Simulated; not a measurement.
System: HfC.

```yaml
crystal:
  lattice:
    - [2.51265, 2.51265, 0.00000]
    - [2.51265, -2.51265, 0.00000]
    - [0.00000, 0.00000, -5.02531]
  atoms:
    - { symbol: Hf, position: [0.50000, 0.50000, 0.50000] }
    - { symbol: Hf, position: [0.00000, 0.00000, 0.00000] }
    - { symbol: C, position: [0.50000, 0.00000, 0.73408] }
    - { symbol: C, position: [0.00000, 0.50000, 0.23408] }
```

Space group Imm2; started from the zincblende prototype, which need not be the ambient phase; changed on purpose from its base cell (atom 2 (C) moved 0.08 A along z); not relaxed (largest force 1.0 eV/Å).

All numbers below come from an electronic-structure code, DFT r2SCAN, scalar-relativistic, plane waves, PAW.

**What can the converged valence pseudo-density and electron localisation function tell about the bonding?**

Hf–C (2.13 Å): the density is about 0.78 e/Å³ at the midpoint; the ELF peaks at about 0.80 in the valence shell of C, 0.7 Å from its nucleus, and is about 0.30 at the midpoint.

**Does the calculation make it a metal, or give it a gap?**

It is gapped, with a Kohn–Sham gap of 0.51 eV at the computed k-points, an upper bound to the gap of this method.

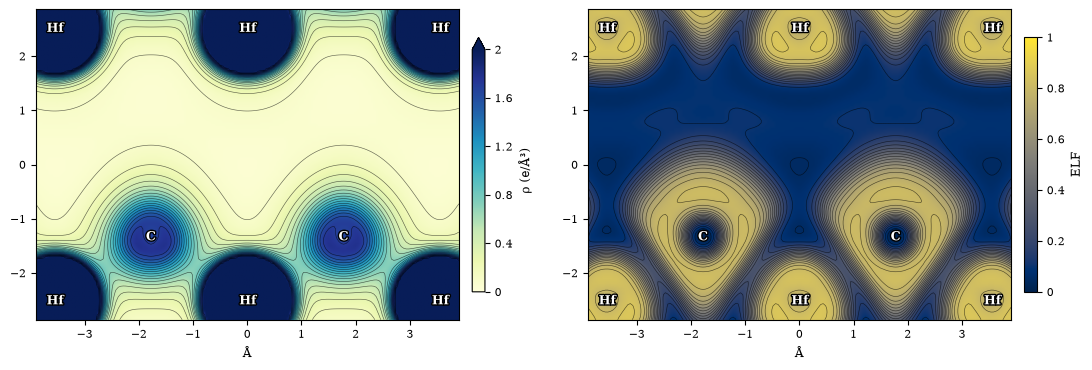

Computed valence pseudo-density and electron localisation function on the (100) plane of the conventional cell, in this order. 

Core electrons are frozen (PAW), and the valence fields are smoothed inside the atomic spheres.

Timing: a run of the r2SCAN single point behind this (2 atoms in its input) took 26 s of wall time on 2 threads of Arm Neoverse V1, with a peak memory of 0.57 GiB. Command: `dft run input.yaml --threads 2 --pin off --max-ram 2662MiB --backend cpu --events-out ev --progress --plain --runs-dir out`. The host was shared with other jobs. The program was a development build.
